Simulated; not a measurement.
## Geometry relaxation of MgO

MgO (Pm-3m, 2 atoms in the cell), computed with DFT, PBE, PAW with the program's default frozen-core files, scalar-relativistic, no spin polarisation.

The structure was built on a prototype by a generator; it need not be a known phase. Its volume is 0.60 times that of the source entry. It belongs to a series of runs on one base structure; here: CsCl relaxed under pressure, PAW files. Figures and captions count atoms from 1; the log counts them from 0 in places.

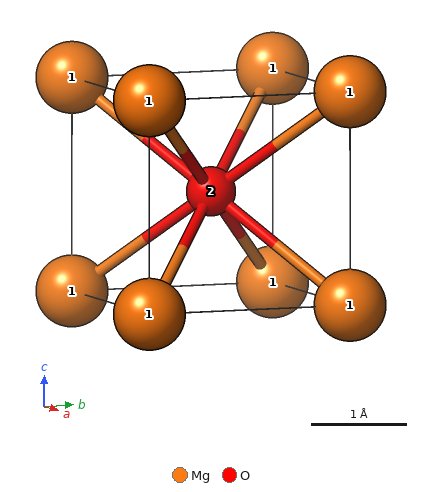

Fig. 1: The input geometry (ball-and-stick view of the cell of the calculation, seen slightly off an axis; atoms are numbered from 1 in the order of the input).

### Summary

| quantity | value |
| --- | --- |
| outcome | converged |
| space group (tolerance 0.01 Å) | Pm-3m (221) |
| electrons treated | 16 |
| free energy | −2489.7813 eV |
| Fermi energy | 21.902 eV |
| gap on the k-point mesh | 6.70 eV |
| pressure | 189.94 GPa |
| final volume | 11.45 Å³ |
| largest force (length of the vector) at the end | under 0.001 eV/Å |
| final cell | a = 2.254 Å, b = 2.254 Å, c = 2.254 Å, α = 90.00°, β = 90.00°, γ = 90.00° |
| hardware | 1 thread of Intel Xeon (Granite Rapids), 64 GiB of memory available, shared host |
| wall time | 3.4 s |
| peak memory | 0.33 GiB |

The cell was relaxed to the target pressure of the input; what is minimised is then the enthalpy E + pV.

### Input file
```yaml
crystal:
  lattice:
    - [2.2638500018, 0.0, 0.0]
    - [0.0, 2.2638500018, 0.0]
    - [0.0, 0.0, 2.2638500018]
  atoms:
    - { symbol: Mg, position: [0.0, 0.0, 0.0] }
    - { symbol: O, position: [0.5, 0.5, 0.5] }
kpoints:
  mp_grid: { grid: [16, 16, 16] }
scf:
  occupations: { method: fermi_dirac, width: 0.08 }
hamiltonian:
  xc: pbe
  pseudopotentials: { kind: paw }
output:
  forces: true
  stress: true
  eigenvalues: true
  write_density: true
  write_potential: true
  elf: true
  volumetric_format: npy
relax:
  f_tol: 0.005
  max_steps: 40
  cell: { p_target: 190.0, stress_tol: 0.095 }
```

Launch command:
```bash
dft run input.yaml --threads 1 --pin off --max-ram 3584MiB --backend cpu --events-out ev --progress --plain --runs-dir out
```

### Output
```
Engine: dft, x86_64-unknown-linux-gnu
Pseudopotentials: kind: paw
Pseudopotential: Mg, paw, valence charge 10, recommended cutoff 420 eV (normal), Mg.paw
Pseudopotential: O, paw, valence charge 6, recommended cutoff 420 eV (normal), O.paw
Functional definition: PBE
  parameter kappa = 0.804
  parameter beta = 0.06672455060314922
  exchange = pbe_x(kappa = kappa, mu = beta*pi^2/3)
  correlation = pbe_c(beta = beta)
Crystal: 2 atoms, lattice volume = 11.602 Å³
Basis set: ecut = 420 eV, 251 PW (Γ), exchange–correlation on 32×32×32 points (8 copies of the dense FFT grid, shifted against one another)
Bands: 12, of which v1, the nominal top of the filled ones, is band 8 counted from 1 (7 counted from 0)
Symmetry: 48 space group operations
Space group: Pm-3m (ITA 221), of the structure as read, at distance tolerance 2.3e-5 Å
k-points: 165 of 4096
Non-local potential: Mg, projectors of the file, l = 0: 3, l = 1: 2, l = 2: 1
Non-local potential: O, projectors of the file, l = 0: 2, l = 1: 2, l = 2: 1
PAW form: soft (Blöchl's): semilocal exchange-correlation on the pseudo side does not see the compensation charge
PAW one-centre angular grid: Mg, 110 points (default); XC on 64 Gauss nodes
PAW one-centre angular grid: O, 110 points (default); XC on 64 Gauss nodes
Initial density: superposition of atomic densities (neutral atoms: chi_scale 0, normalization atom), corrected by the library's trained network
Initial wavefunctions: pseudopotential atomic-orbital guess
Functional: x = pbe(κ = 0.804, μ = 0.2195149727645171), c = pbe(β = 0.06672455060314922)
SCF iter   1: F=—  HF=-2489.951608 eV  |F-HF|=—  |Δ(HF+E_count)|=         —  Δρ=4.92e-3  dr2=1.46e-3  ethr=1.77e-3  ⟨swp⟩=5.1  Hψ=11379  notcnv=0
preconditioner: auto → none  [insulator: Δε(μ)=6.633 eV  Ē_g=23.516 eV  σ=0.080 eV  W_gap=1.00  n_scr=6 (ndim 8)  ℏωp=30.8 eV  f_vac=0.000  D(μ)=0.00/eV (n_scr^D=0)  ε∞_Penn≈2.7]
SCF iter   2: F=—  HF=-2489.951594 eV  |F-HF|=—  |Δ(HF+E_count)|=   1.40e-5  Δρ=1.75e-3  dr2=1.19e-4  ethr=9.11e-6  ⟨swp⟩=2.5  Hψ=4537  notcnv=0
SCF iter   3: F=—  HF=-2489.951774 eV  |F-HF|=—  |Δ(HF+E_count)|=   1.81e-4  Δρ=7.28e-4  dr2=3.92e-5  ethr=7.46e-7  ⟨swp⟩=2.0  Hψ=3169  notcnv=0
SCF iter   4: F=—  HF=-2489.951589 eV  |F-HF|=—  |Δ(HF+E_count)|=   1.86e-4  Δρ=1.83e-4  dr2=1.60e-6  ethr=2.45e-7  ⟨swp⟩=2.0  Hψ=2613  notcnv=0
iter 5 did not close the SCF: its close was put off for the readings that it lacked (scf_convergence_deferred on its scf_iter line)
SCF iter   5: F=-2489.951589 eV  HF=-2489.951589 eV  |F-HF|=2.29e-8  |Δ(HF+E_count)|=   2.31e-8  Δρ=2.07e-5  dr2=1.25e-8  ethr=1.00e-8  ⟨swp⟩=2.0  Hψ=2534  notcnv=0
SCF iter   6: F=-2489.951589 eV  HF=-2489.951589 eV  |F-HF|=5.63e-10  |Δ(HF+E_count)|=   2.71e-8  Δρ=4.73e-6  dr2=8.51e-10  ethr=7.78e-11  ⟨swp⟩=4.8  Hψ=10027  notcnv=0
SCF 1 converged in 6 iterations: F = -2489.951589 eV  dr2 = 8.51e-10
  greatest PAW one-centre occupation: 1.000 electrons in one spin orbital (limit 2), on the Mg atom at site 0 (counted from 0), in its partial waves of l = 1
relax step   1: F+E_penalty+E_count = -2489.95158873 eV  Δ(F+E_penalty+E_count) = +0.000e0 eV  max|allowed force component| = 2.564e-30 eV/Å  Δτ_max = 0.0000 Å  P = +180.280 GPa  Ω = 11.602 Å³  (6 SCF iters, dr2 threshold 1.00e-7 eV, accepted)
Crystal: 2 atoms, lattice volume = 11.531 Å³
Initial density: handed on by an earlier stage of this run
Initial wavefunctions: those handed on with the density
iter 1 solved again at ethr=1.75e-6 eV; its pass at ethr=3.10e-3 eV (dr2=2.80e-4 eV) is discarded
SCF iter   1: F=—  HF=-2489.870481 eV  |F-HF|=—  |Δ(HF+E_count)|=         —  Δρ=1.81e-3  dr2=2.74e-4  ethr=1.75e-6  ⟨swp⟩=1.0  Hψ=11951  notcnv=0
preconditioner: auto → none  [insulator: Δε(μ)=6.703 eV  Ē_g=23.623 eV  σ=0.080 eV  W_gap=1.00  n_scr=6 (ndim 8)  ℏωp=30.9 eV  f_vac=0.000  D(μ)=0.00/eV (n_scr^D=0)  ε∞_Penn≈2.7]
SCF iter   2: F=—  HF=-2489.870388 eV  |F-HF|=—  |Δ(HF+E_count)|=   9.29e-5  Δρ=4.54e-4  dr2=9.49e-6  ethr=1.71e-6  ⟨swp⟩=2.0  Hψ=2606  notcnv=0
SCF iter   3: F=—  HF=-2489.870200 eV  |F-HF|=—  |Δ(HF+E_count)|=   1.88e-4  Δρ=1.20e-4  dr2=5.88e-7  ethr=5.93e-8  ⟨swp⟩=2.0  Hψ=2622  notcnv=0
SCF iter   4: F=-2489.870200 eV  HF=-2489.870200 eV  |F-HF|=9.13e-9  |Δ(HF+E_count)|=   1.64e-7  Δρ=1.60e-5  dr2=1.22e-8  ethr=1.25e-9  ⟨swp⟩=8.9  Hψ=13655  notcnv=0
SCF 2 converged in 4 iterations: F = -2489.870200 eV  dr2 = 1.22e-8
relax step   2: F+E_penalty+E_count = -2489.87020021 eV  Δ(F+E_penalty+E_count) = +8.139e-2 eV  max|allowed force component| = 2.872e-30 eV/Å  Δτ_max = 0.0000 Å  P = +184.980 GPa  Ω = 11.531 Å³  energy of the carried Pulay correction = +3.768e-4 eV  (4 SCF iters, dr2 threshold 2.00e-7 eV, accepted)
Crystal: 2 atoms, lattice volume = 11.455 Å³
iter 1 solved again at ethr=2.02e-6 eV; its pass at ethr=3.10e-3 eV (dr2=3.22e-4 eV) is discarded
SCF iter   1: F=—  HF=-2489.782345 eV  |F-HF|=—  |Δ(HF+E_count)|=         —  Δρ=1.94e-3  dr2=3.15e-4  ethr=2.02e-6  ⟨swp⟩=1.0  Hψ=11933  notcnv=0
preconditioner: auto → none  [insulator: Δε(μ)=6.728 eV  Ē_g=23.721 eV  σ=0.080 eV  W_gap=1.00  n_scr=6 (ndim 8)  ℏωp=31.0 eV  f_vac=0.000  D(μ)=0.00/eV (n_scr^D=0)  ε∞_Penn≈2.7]
SCF iter   2: F=—  HF=-2489.782238 eV  |F-HF|=—  |Δ(HF+E_count)|=   1.07e-4  Δρ=4.89e-4  dr2=1.07e-5  ethr=1.97e-6  ⟨swp⟩=2.0  Hψ=2605  notcnv=0
SCF iter   3: F=—  HF=-2489.782049 eV  |F-HF|=—  |Δ(HF+E_count)|=   1.88e-4  Δρ=1.34e-4  dr2=7.30e-7  ethr=6.67e-8  ⟨swp⟩=2.0  Hψ=2627  notcnv=0
SCF iter   4: F=-2489.782049 eV  HF=-2489.782049 eV  |F-HF|=1.19e-8  |Δ(HF+E_count)|=   1.32e-7  Δρ=1.82e-5  dr2=1.50e-8  ethr=1.25e-9  ⟨swp⟩=9.3  Hψ=13813  notcnv=0
SCF 3 converged in 4 iterations: F = -2489.782049 eV  dr2 = 1.50e-8
relax step   3: F+E_penalty+E_count = -2489.78204932 eV  Δ(F+E_penalty+E_count) = +8.815e-2 eV  max|allowed force component| = 1.315e-30 eV/Å  Δτ_max = 0.0000 Å  P = +190.062 GPa  Ω = 11.455 Å³  energy of the carried Pulay correction = +7.769e-4 eV  (4 SCF iters, dr2 threshold 2.00e-7 eV, accepted)
Initial wavefunctions: pseudopotential atomic-orbital guess (no wavefunctions were taken with the density)
iter 1 solved again at ethr=3.76e-8 eV; its pass at ethr=3.10e-3 eV (dr2=6.01e-6 eV) is discarded
SCF iter   1: F=—  HF=-2489.781501 eV  |F-HF|=—  |Δ(HF+E_count)|=         —  Δρ=1.19e-4  dr2=2.32e-7  ethr=3.76e-8  ⟨swp⟩=2.9  Hψ=16530  notcnv=0
preconditioner: auto → none  [insulator: Δε(μ)=6.702 eV  Ē_g=23.710 eV  σ=0.080 eV  W_gap=1.00  n_scr=6 (ndim 8)  ℏωp=31.0 eV  f_vac=0.000  D(μ)=0.00/eV (n_scr^D=0)  ε∞_Penn≈2.7]
SCF iter   2: F=—  HF=-2489.781320 eV  |F-HF|=—  |Δ(HF+E_count)|=   1.81e-4  Δρ=5.62e-5  dr2=4.81e-8  ethr=1.45e-9  ⟨swp⟩=2.0  Hψ=2640  notcnv=0
SCF iter   3: F=—  HF=-2489.781320 eV  |F-HF|=—  |Δ(HF+E_count)|=   7.43e-8  Δρ=5.16e-6  dr2=4.81e-10  ethr=3.01e-10  ⟨swp⟩=2.0  Hψ=2635  notcnv=0
SCF iter   4: F=-2489.781320 eV  HF=-2489.781320 eV  |F-HF|=5.46e-12  |Δ(HF+E_count)|=  5.88e-10  Δρ=1.07e-6  dr2=5.53e-11  ethr=1.00e-12  ⟨swp⟩=6.2  Hψ=8618  notcnv=0
SCF 4 converged in 4 iterations: F = -2489.781320 eV  dr2 = 5.53e-11
relax step   4: F+E_penalty+E_count = -2489.78131977 eV  Δ(F+E_penalty+E_count) = +7.295e-4 eV  max|allowed force component| = 6.738e-31 eV/Å  Δτ_max = 0.0000 Å  P = +189.942 GPa  Ω = 11.455 Å³  stress off target by 5.83e-2 GPa  SCF on the basis re-selected at this cell (its energy is not comparable with the rows above)  (4 SCF iters)
```

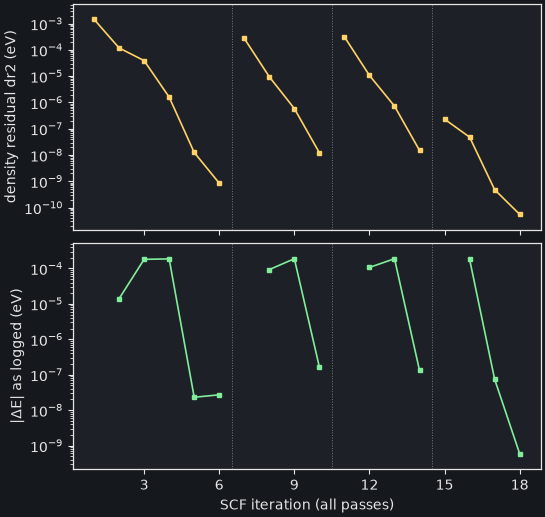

Fig. 2: Convergence of the self-consistent field: density residual dr2 and size of the energy change against the SCF iteration. The dotted lines part the SCF passes of the relaxation: geometry steps, rejected trials and re-solves on a re-selected basis. The passes take 6, 4, 4 and 4 iterations.

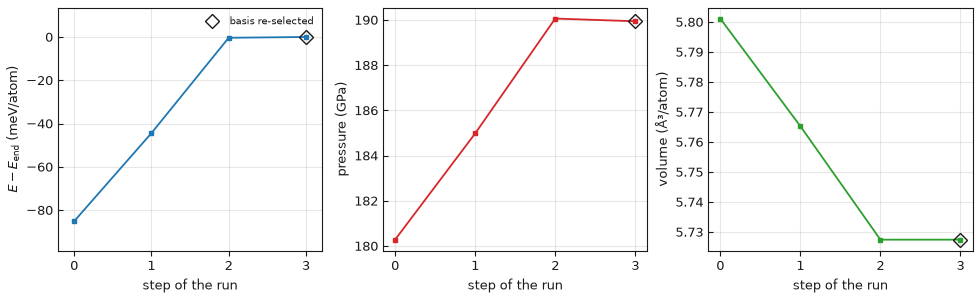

Fig. 3: Progress of the relaxation, step by step (the first geometry is step 0 here and step 1 in the log). No atom moves by more than 0.005 Å relative to the cell. After 2 geometry steps the energy has risen by 84.8 meV per atom. All forces vanish by symmetry, so only the cell relaxes. The pressure goes from 180.28 to 189.94 GPa. A last SCF at the same geometry on a re-selected plane-wave basis shifts the energy by +0.4 meV per atom.

```
basis re-selected at this cell: Δ(F+E_penalty+E_count) = +7.295e-4 eV, ΔP = -0.120 GPa vs the last step (what re-selecting the basis moved, of the pressure what is left beyond the Pulay correction that the steps carried, after the strain that the cell walked since its last selection, with what the two solves' SCF thresholds leave and, on support functions, any second-order correction that the steps lacked; it is no measure of the basis error at this ecutwfc). This SCF's stress stands 5.83e-2 GPa from its target on what of the cell is left free (relax.cell.stress_tol is 9.50e-2 GPa) and its largest allowed force component is 6.74e-31 eV/Å (relax.f_tol is 5.00e-3 eV/Å): within both
SCF converged after 4 iterations
Free energy (F): -2489.781320 eV
Harris-Foulkes:  -2489.781320 eV  (|F-HF|=5.46e-12)
Internal energy: -2489.781320 eV  (E = F + TS)
E sigma→0 (E₀):  -2489.781320 eV
Fermi energy:    21.902421 eV
--- Per-component energies (eV) ---
  E_band       = -169.008026
  E_kinetic    = 274.019305
  E_local      = -1231.114532  (includes V_loc(G=0)·N_el)
  E_nonlocal   = 144.569572
  E_hartree    = 422.378795
  E_xc         = -110.423022
  E_vxc        = -141.951060  (∫ρ·V_xc dr)
  E_paw        = -449.406386  (= ΣΔE_a)
  E_vpaw       = -59.291404  (= ΣTr[D̂ρ^β])
  E_aug_tail   = 0.002600  (compensation charges beyond the density's cutoff)
  E_ewald      = -1539.807652
  E_smearing   = -0.000000  (= −TS)
  E_closure    = -0.000000  (closes the sum)
  Σ components = -2489.781320   (vs F -2489.781320, Δ=0.00e0)
--- Forces (eV/Å), atoms counted from 1 ---
  atom   1  Mg     0.00000000     0.00000000     0.00000000
  atom   2  O     -0.00000000     0.00000000     0.00000000
  max |Σ_I F_I| component: 1.81e-30 eV/Å
--- Stress (GPa, compression-positive) ---
      189.941741      -0.000000       0.000000
       -0.000000     189.941741      -0.000000
        0.000000      -0.000000     189.941741
  P = ⅓ Tr σ = 189.9417 GPa (1899.417 kbar)
--- Band table (eV; the first three rows and the last of 165) ---
  k-point 0: bands = ["-56.3728", "-22.8209", "-22.8209", "-22.8209", "-4.0814", "16.8821", "16.8821", "16.8821", "27.0720", "29.4643", "29.4643", "47.7862"]
  k-point 1: bands = ["-56.3694", "-22.8462", "-22.8185", "-22.8185", "-4.0007", "16.4319", "16.9022", "16.9022", "27.2759", "29.5767", "29.8128", "47.5760"]
  k-point 2: bands = ["-56.3597", "-22.9180", "-22.8120", "-22.8120", "-3.7645", "15.2857", "16.9588", "16.9588", "27.7244", "29.9121", "30.7721", "46.9363"]
  k-point 164: bands = ["-56.1239", "-23.1998", "-23.1998", "-23.1998", "2.3404", "12.0242", "12.0242", "12.0242", "28.3378", "28.3378", "28.3378", "44.4475"]
--- Relaxed structure (3 steps of the walk, 3 accepted, 1 SCFs on fresh bases) ---
  F+E_penalty+E_count = -2489.78131977 eV   max|allowed force component| = 6.738e-31 eV/Å   (the final SCF, on the basis selected at the relaxed cell)
  cell:  # Å, volume = 11.4549 Å³
    - [2.2542224072634216, -7.974553675978398e-34, 3.1296361596292583e-34]
    - [-7.974553675978398e-34, 2.2542224072634216, 0.0]
    - [3.1296361596292583e-34, 0.0, 2.2542224072634216]
  atoms:
    - { symbol: Mg, position: [3.3231724007139146e-37, -1.3846551669653904e-38, -4.15396550086091e-38] }
    - { symbol: O, position: [0.5, 0.5, 0.5] }
```

### File v_z.tsv
```
# z_ang	v_es[eV]	v_tot[eV]
# format = dft-planar-average/11
# xc	pbe
# density_cutoff_ev	1680
# datasets	Mg=:simpson_from_first_knot:soft	O=:simpson_from_first_knot:soft
# lattice	2.254222407	-0.000000000	0.000000000
# lattice	-0.000000000	2.254222407	0.000000000
# lattice	0.000000000	0.000000000	2.254222407
# sites	2
# site	12	0.000000000	-0.000000000	-0.000000000
# site	8	1.127111204	1.127111204	1.127111204
0.000000	-2.542185e0	-1.428101e1
0.140889	-1.324727e0	-1.300057e1
0.281778	1.969986e0	-1.000916e1
0.422667	5.934776e0	-6.573951e0
0.563556	8.050048e0	-5.008990e0
0.704445	8.270170e0	-5.416373e0
0.845333	7.552292e0	-6.739977e0
0.986222	6.599219e0	-8.224612e0
1.127111	6.230230e0	-8.759914e0
1.268000	6.599219e0	-8.224612e0
1.408889	7.552292e0	-6.739977e0
1.549778	8.270170e0	-5.416373e0
1.690667	8.050048e0	-5.008990e0
1.831556	5.934776e0	-6.573951e0
1.972445	1.969986e0	-1.000916e1
2.113334	-1.324727e0	-1.300057e1
```

### Trajectory as extended XYZ (Å, eV, eV/Å), 4 frames, from step=1 to step=4
```
2
Lattice="2.2639 0.0000 0.0000 0.0000 2.2639 0.0000 0.0000 0.0000 2.2639" Properties=species:S:1:pos:R:3:forces:R:3 step=1 energy=-2489.95159 pressure_GPa=180.28
Mg    0.0000    0.0000    0.0000    0.0000   0.0000   0.0000
O     1.1319    1.1319    1.1319    0.0000   0.0000   0.0000
2
Lattice="2.2592 0.0000 0.0000 0.0000 2.2592 0.0000 0.0000 0.0000 2.2592" Properties=species:S:1:pos:R:3:forces:R:3 step=2 energy=-2489.87020 pressure_GPa=184.98
Mg    0.0000    0.0000    0.0000    0.0000   0.0000   0.0000
O     1.1296    1.1296    1.1296    0.0000   0.0000   0.0000
2
Lattice="2.2542 0.0000 0.0000 0.0000 2.2542 0.0000 0.0000 0.0000 2.2542" Properties=species:S:1:pos:R:3:forces:R:3 step=3 energy=-2489.78205 pressure_GPa=190.06
Mg    0.0000    0.0000    0.0000    0.0000   0.0000   0.0000
O     1.1271    1.1271    1.1271    0.0000   0.0000   0.0000
2
Lattice="2.2542 0.0000 0.0000 0.0000 2.2542 0.0000 0.0000 0.0000 2.2542" Properties=species:S:1:pos:R:3:forces:R:3 step=4 energy=-2489.78132 pressure_GPa=189.94
Mg    0.0000    0.0000    0.0000    0.0000   0.0000   0.0000
O     1.1271    1.1271    1.1271    0.0000   0.0000   0.0000
```

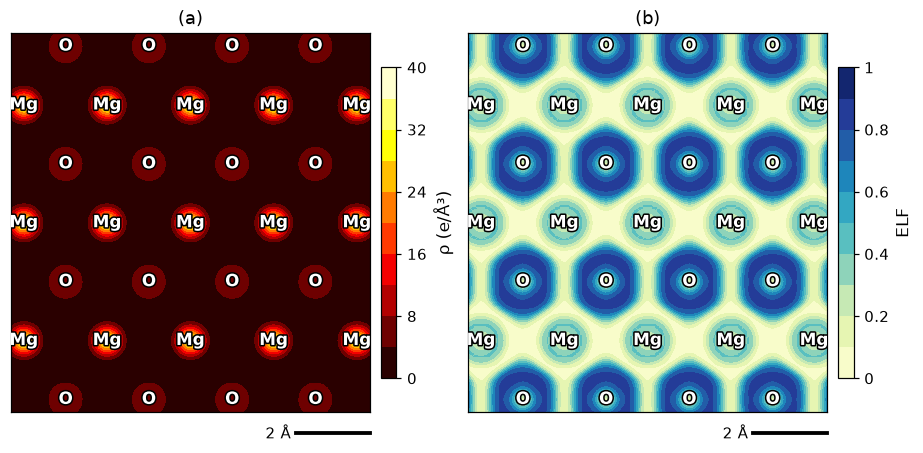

Fig. 4: (a) valence electron density; (b) electron localisation function on the (11̄0) plane of the conventional cell. The section cuts through Mg and O sites. Mg–O (1.95 Å): the density is about 0.49 e/Å³ at the midpoint; the ELF is about 0.30 at the midpoint. Away from the nuclei the density in this plane falls to 0.15 e/Å³ at its lowest. In a PAW calculation such maps are meaningful between the atoms, not at the nuclei.

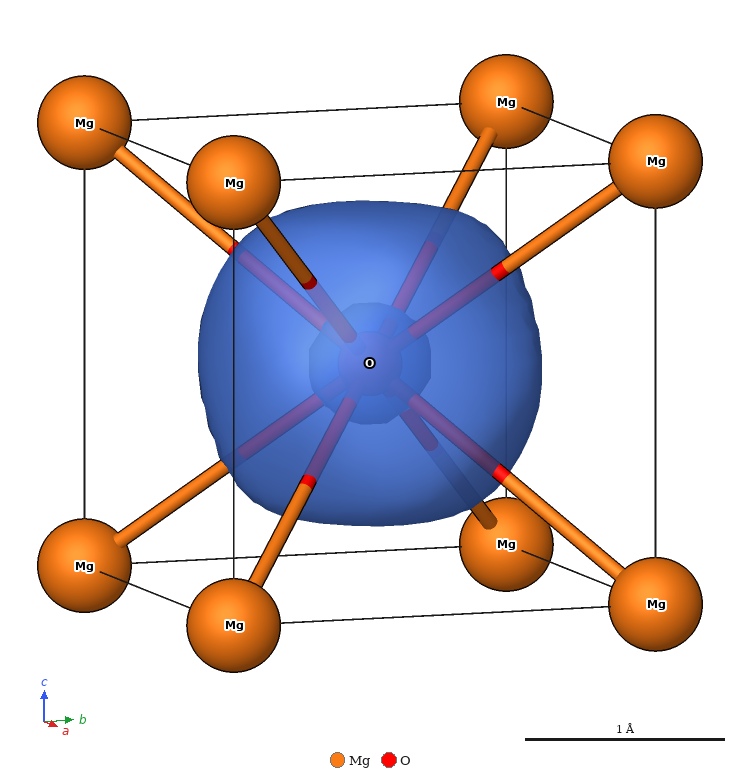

Fig. 5: Isosurface of the ELF at 0.6 (blue), seen slightly off an axis. Only the valence region is drawn (cores and ρ < 0.01 e/Å³ removed). Sticks mark near contacts. The outline is the cell set on symmetry axes. Profiles from the grid: Mg–O (1.95 Å): the ELF is about 0.30 at the midpoint.
